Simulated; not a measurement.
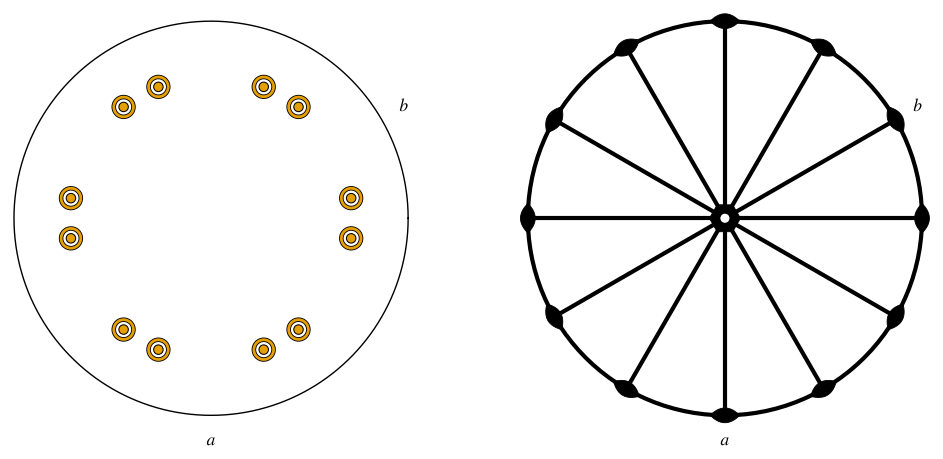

Stereographic projection: filled dots lie in the upper hemisphere, open rings in the lower; heavy lines are mirror planes (a heavy rim: a mirror in the plane of the page); lens, triangle, square and hexagon are 2-, 3-, 4- and 6-fold axes, a lens in an open square is −4, a triangle in an open hexagon −6; thin dashed diameters join the ends of axes that lie in the page; a small open circle marks inversion. The c axis points at the viewer. Left: one general form; right: the symmetry elements. Computed from the symmetry operations of a computed or model structure of composition Cu, which need not be its known form.

Name the crystal class.

6/mmm (D6h), order 24, hexagonal system: one sixfold axis, six twofold axes, seven mirror planes, an inversion centre.

Which physical properties does it allow?

It is centrosymmetric, so neither piezoelectric nor pyroelectric; it is not chiral.

Run time: the PBEsol relaxation behind this (2 atoms in its input) took 4.3 s of wall time on 2 threads of Intel Xeon 6975P-C (Granite Rapids). The host was shared with other jobs. The program was a development build.
